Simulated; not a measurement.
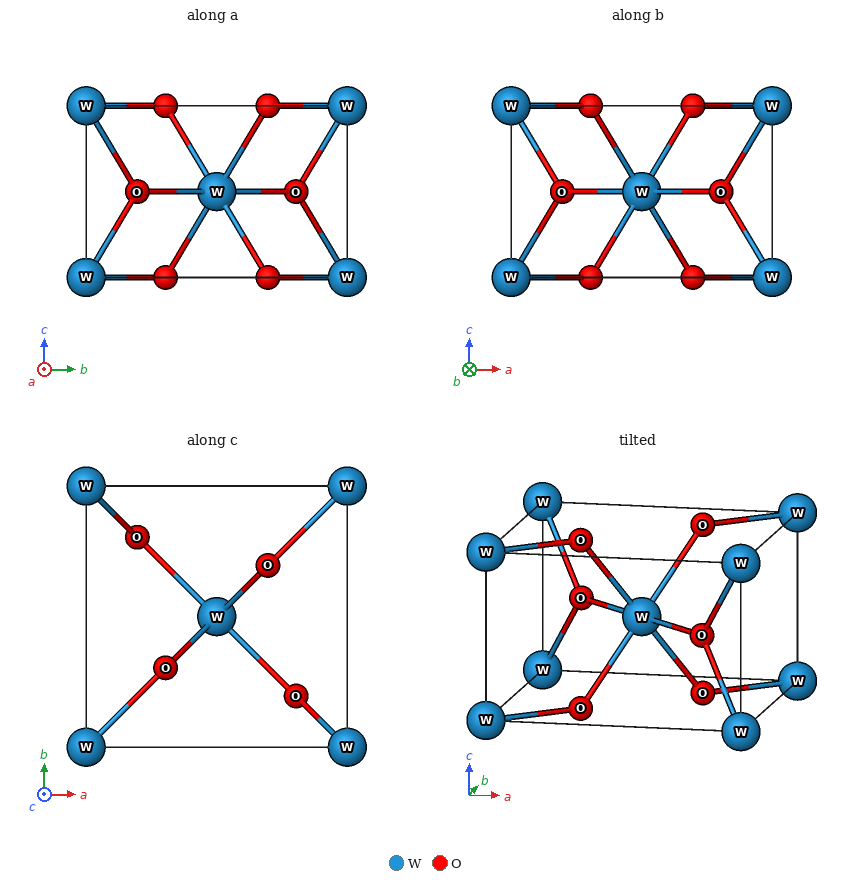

The image is a ball-and-stick drawing of a crystal, viewed along the a axis, along the b axis, along the c axis and slightly off an axis. The parallelepiped is the conventional unit cell.

Lattice parameters: a = 4.731 Å, b = 4.731 Å, c = 3.110 Å, α = 90.00°, β = 90.00°, γ = 90.00°.

Turn the picture into a table of Wyckoff sites, with free fractional coordinates to two decimals.

Space group P4_2/mnm (No. 136).
```
atom  site     x     y     z
   W    2a  0.00  0.00  0.00
   O    4f  0.30  0.30  0.00
```

The structure is a generated cell, made by putting these elements into a known structure type (the compound may or may not exist in this form); no relaxation was done. An electronic-structure calculation with the program was run on it.

The run behind this (6 atoms in its input) took 68 s of wall time on one thread (processor not recorded). The program was a development build.
